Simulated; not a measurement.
**Run report: Ge$_{2}$TeSe, single-point calculation (part 1 of 2)**

The run: single-point calculation of Ge$_{2}$TeSe (R-3m, 4 atoms in the cell). Method and program: DFT, HSE06, plane waves, PAW, no spin polarisation (unnamed code).

The structure was built on a prototype by a generator; it need not be a known phase. The geometry comes from this level: r2SCAN.

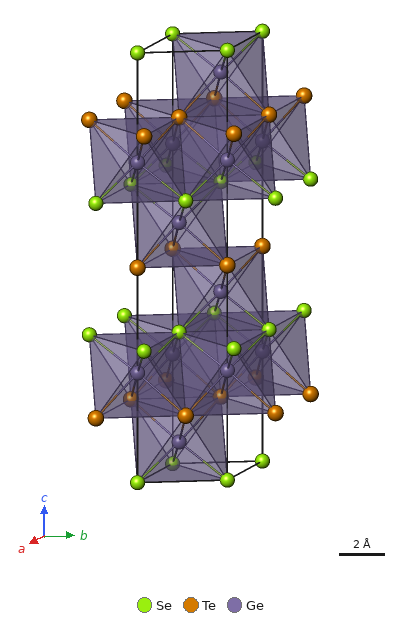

**Figure 1.** The input geometry (polyhedral view of the cell 3 times as large as that of the calculation, set on its symmetry axes, seen slightly off an axis; polyhedra are completed across the faces of the cell).

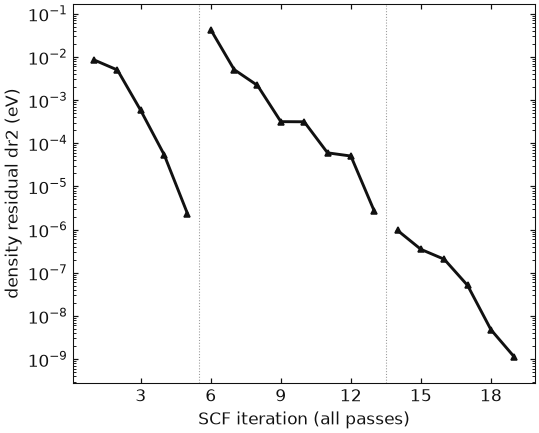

**Figure 2.** Convergence of the self-consistent field: density residual dr2 against the SCF iteration. The run starts with a semilocal functional; after that each stretch between dotted lines is one SCF of the hybrid functional between two exact rebuilds of the exchange operator by the outer loop. Early passes are stopped at a loose threshold. The passes take 5, 8 and 6 iterations.

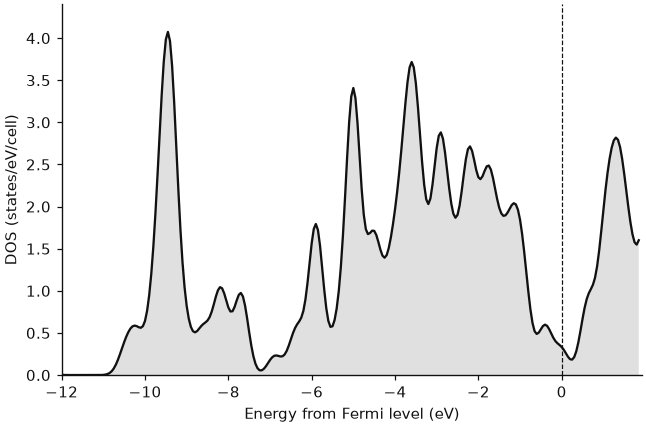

**Figure 3.** Density of states (the curve is built from the levels of the k mesh with Gaussians 0.4 eV wide, which also blur the band edges), with energies from the Fermi level. The curves stop near 1.9 eV above the Fermi level, where the computed bands end. Small ripples come from the finite k-point mesh.

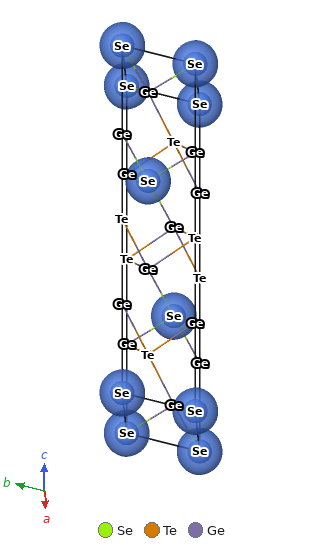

**Figure 4.** Isosurface of the ELF at 0.7 (blue), seen at an oblique angle. Core shells and regions of very low density are left out. Sticks mark near contacts. The outline is the cell set on symmetry axes. Along the contacts the grid gives the following. Ge–Se (2.84 Å): the ELF peaks at about 0.80 in the valence shell of Se, 0.9 Å from its nucleus, and drops to about 0.40 between the two atoms. Ge–Te (2.96 Å): the ELF is about 0.55 at the midpoint. In a PAW calculation such maps are meaningful between the atoms, not at the nuclei.

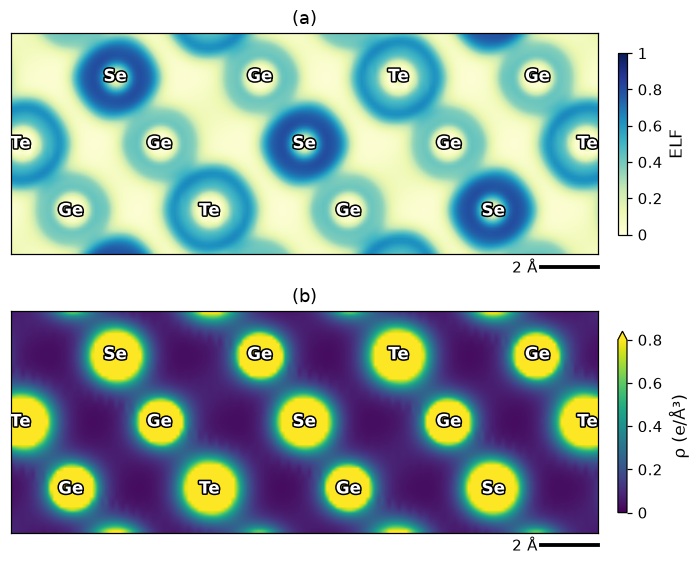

**Figure 5.** (a) electron localisation function; (b) valence pseudo-density on the (110) plane of the conventional cell. The plane passes through Se, Te and Ge nuclei. Ge–Se (2.84 Å): ρ is about 0.27 e/Å³ halfway; the ELF peaks at about 0.80 in the valence shell of Se, 0.9 Å from its nucleus, and drops to about 0.40 between the two atoms. Ge–Te (2.96 Å): ρ is about 0.27 e/Å³ halfway; the ELF is about 0.55 at the midpoint. Away from the nuclei the density in this plane falls to 0.03 e/Å³ at its lowest.

These pictures come from the run below.

### The input
```yaml
crystal:
  lattice:
    - [2.0543391937, 1.1860732865, 6.6782109362]
    - [-2.0543391937, 1.1860732865, 6.6782109362]
    - [0.0, -2.372146573, 6.6782109362]
  atoms:
    - { symbol: Se, position: [1.0, 0.0, 0.0] }
    - { symbol: Te, position: [0.5, 0.5, 0.5] }
    - { symbol: Ge, position: [0.2552059458, 0.2552059458, 0.2552059458] }
    - { symbol: Ge, position: [0.7447940542, 0.7447940542, 0.7447940542] }
kpoints:
  mp_grid: { grid: [4, 4, 4] }
hamiltonian:
  xc: hse06
scf:
  occupations: { method: fixed }
  n_extra_bands: 5
output:
  forces: true
  stress: true
  eigenvalues: true
  write_density: true
  write_potential: true
  elf: true
  volumetric_format: npy
```

Launch command:
```bash
dft run input.yaml --threads 4 --pin off --max-ram 3686MiB --backend cpu --events-out ev --progress --plain --runs-dir out
```

### Log
```
Warning: output.stress: scf.convergence.dr2_threshold = 1e-7 eV (the SCF's general default) is looser than the 4e-10 eV advised for a printed stress (1e-10 eV for each atom of the cell: 4). What an SCF threshold leaves in a stress goes as its square root, and in the free energy as the threshold itself, and one threshold admits the most on a small cell: of the crystals measured, under no hybrid functional and no lock of the moments, on runs that ended without the residual-converged pass, on stresses that held no estimate of that error, the worst erred by over 100 MPa in a component at 1e-7 eV an atom and by under 5 at 1e-10. Set scf.convergence.dr2_threshold to 4e-10 eV or tighter. The threshold is an SCF's pass mark: one that does not reach it within its budget of iterations ends unconverged, or closes short of it on a stop that the run arms, and scf.convergence.dr2_threshold's page says what that costs each kind of run
Warning: output.stress: scf.exx.energy_threshold = 1e-6 eV is looser than the 4e-8 eV advised for a stress under a hybrid functional (1e-8 eV for each atom of the cell: 4). Every SCF of the exchange loop can meet its threshold on dr2 while the loop round them stops early: no threshold on dr2 bounds what that leaves in the stress. Set scf.exx.energy_threshold to 4e-8 eV or tighter. The threshold is the loop's pass mark: a loop that does not reach it within its budget of cycles ends unconverged, and scf.exx.energy_threshold's page has the law
basis.fft_grid_basis auto: the FFT boxes are laid along the combinations [[1, -1, 0], [0, 1, 0], [0, -1, 1]] of the cell's own vectors, 4.109, 7.087 and 4.109 Å long. The dense box has 30×48×30 points. Along the cell's own vectors, as sized, it would have 48×48×48, 2.56 times as many. Of the 12 symmetry operations that the crystal satisfies within crystal.symmetry.tolerance (time reversal apart; of a slab, those that keep its plane) the dense box along the cell's own vectors carries 12, and the one as laid loses 8 of those. basis.fft_grid_basis: typed keeps the cell's own vectors: state it where this run's energies or levels are differenced outside the engine with another run's, or held beside a run that keeps those vectors. Those combinations have planes normal to reciprocal vector 3, as the cell's own vectors have. Each planar average written beside output.write_density, output.write_potential has a row for each plane of the box: 30. The volumetric files lie along those combinations, not along the cell's own vectors: a cube or XSF file states them, and fields.json those of NumPy files.
scf.n_extra_bands = 5 over 30 filled bands (N_el = 60.0): the run solves 35 bands
Engine: dft, x86_64-unknown-linux-gnu
Pseudopotentials: kind: paw
Pseudopotential: Se, paw, valence charge 16, recommended cutoff 420 eV (normal), Se.paw
Pseudopotential: Te, paw, valence charge 16, recommended cutoff 420 eV (normal), Te.paw
Pseudopotential: Ge, paw, valence charge 14, recommended cutoff 420 eV (normal), Ge.paw
Functional definition: HSE06
  parameter a = 0.25
  parameter omega = 0.11/bohr
  exchange = pbe_x - a*pbe_x_sr(omega) + a*exact_x_sr(omega)
  correlation = pbe_c
davidson cushion auto → on  (no smearing: the cushion is to keep the highest requested band from converging to the state above it; pin scf.eigensolver.cushion to override)
Crystal: 4 atoms, lattice volume = 97.633 Å³
Basis set: ecut = 420 eV, 1901 PW (Γ), FFT grids on a1−a2, a2, −a2+a3, exchange–correlation on 60×96×60 points (8 copies of the dense FFT grid, shifted against one another)
Bands: 35, of which v1, the nominal top of the filled ones, is band 30 counted from 1 (29 counted from 0)
Symmetry: 12 space group operations
Space group: R-3m (ITA 166), of the structure as read, at distance tolerance 4.6e-5 Å
k-points: 13 of 64
Non-local potential: Se, projectors of the file, l = 0: 2, l = 1: 2, l = 2: 3, l = 3: 1
Non-local potential: Te, projectors of the file, l = 0: 2, l = 1: 2, l = 2: 2, l = 3: 2
Non-local potential: Ge, projectors of the file, l = 0: 2, l = 1: 2, l = 2: 3, l = 3: 1
PAW form: soft (Blöchl's): semilocal exchange-correlation on the pseudo side does not see the compensation charge
PAW frozen core: Se, regenerated for the run's functional, and the local potential with it (the file was generated under x = pbe(κ = 0.804, μ = 0.2195149727645171), c = pbe(β = 0.06672455060314922))
PAW frozen core: Te, regenerated for the run's functional, and the local potential with it (the file was generated under x = pbe(κ = 0.804, μ = 0.2195149727645171), c = pbe(β = 0.06672455060314922))
PAW frozen core: Ge, regenerated for the run's functional, and the local potential with it (the file was generated under x = pbe(κ = 0.804, μ = 0.2195149727645171), c = pbe(β = 0.06672455060314922))
PAW one-centre angular grid: Se, 590 points (default); XC on 64 Gauss nodes
PAW one-centre angular grid: Te, 590 points (default); XC on 64 Gauss nodes
PAW one-centre angular grid: Ge, 590 points (default); XC on 64 Gauss nodes
Initial density: superposition of atomic densities (neutral atoms: chi_scale 0, normalization atom), corrected by the library's trained network
Initial wavefunctions: pseudopotential atomic-orbital guess
Functional: x = pbe(κ = 0.804, μ = 0.2195149727645171), c = pbe(β = 0.06672455060314922), warm-up for x = pbe(κ = 0.804, μ = 0.2195149727645171) + 0.25 (exact − pbe) at short range (hse, ω = 0.20786987370883472 Å⁻¹), c = pbe(β = 0.06672455060314922); HSE06 as pw.x's `hse` composes it (authors' and Libxc's form: `xc: wpbeh`)
SCF iter   1: F=—  HF=-21039.511693 eV  |F-HF|=—  |Δ(HF+E_count)|=         —  Δρ=2.31e-3  dr2=8.50e-3  ethr=1.77e-3  ⟨swp⟩=7.2  Hψ=1795  notcnv=0
preconditioner: auto → none  [insulator: Δε(μ)=0.251 eV  Ē_g=8.512 eV  n_scr=28 (ndim 8)  ℏωp=16.8 eV  f_vac=0.006]
SCF iter   2: F=—  HF=-21039.511825 eV  |F-HF|=—  |Δ(HF+E_count)|=   1.32e-4  Δρ=1.19e-3  dr2=4.97e-3  ethr=1.42e-5  ⟨swp⟩=4.6  Hψ=1251  notcnv=0  defer=1
SCF iter   3: F=—  HF=-21039.510910 eV  |F-HF|=—  |Δ(HF+E_count)|=   9.14e-4  Δρ=6.30e-4  dr2=5.73e-4  ethr=8.28e-6  ⟨swp⟩=3.1  Hψ=1103  notcnv=0
iter 4 solved again at ethr=9.01e-8 eV; its pass at ethr=9.55e-7 eV (dr2=5.40e-5 eV) is discarded
SCF iter   4: F=—  HF=-21039.510929 eV  |F-HF|=—  |Δ(HF+E_count)|=   1.84e-5  Δρ=3.25e-4  dr2=5.45e-5  ethr=9.01e-8  ⟨swp⟩=3.0  Hψ=2086  notcnv=0
SCF iter   5: F=-21039.510980 eV  HF=-21039.510977 eV  |F-HF|=3.11e-6  |Δ(HF+E_count)|=   4.81e-5  Δρ=7.36e-5  dr2=2.35e-6  ethr=9.01e-8  ⟨swp⟩=3.0  Hψ=1165  notcnv=0
SCF 1 stopped early in 5 iterations: F = -21039.510980 eV  dr2 = 2.35e-6
  greatest PAW one-centre occupation: 1.000 electrons in one spin orbital (limit 2), on the Se atom at site 0 (counted from 0), in its partial waves of l = 2
Initial density: handed on by an earlier stage of this run
Initial wavefunctions: those handed on with the density
Functional: x = pbe(κ = 0.804, μ = 0.2195149727645171) + 0.25 (exact − pbe) at short range (hse, ω = 0.20786987370883472 Å⁻¹), c = pbe(β = 0.06672455060314922); HSE06 as pw.x's `hse` composes it (authors' and Libxc's form: `xc: wpbeh`)
Exchange kernel: α = 0.2500, screened, ω = 0.2079 Å⁻¹, Wigner–Seitz truncation, v(0) = 1037.8982 eV·Å³, q-mesh 4×4×4, nearest image of the exchange supercell L = 16.43 Å, pair-density grid 24×45×24, without the augmentation charges, whose exchange is taken in its separable form by FFT convolution over the k-point mesh (the finest that the files' search goes to), smooth part of the exact exchange by density-matrix convolution
Frozen-core exchange: fock
```

Time and hardware: the HSE06 single point behind this (4 atoms in its input) took 91 s on 4 threads (processor not recorded). The unnamed code was a development build.
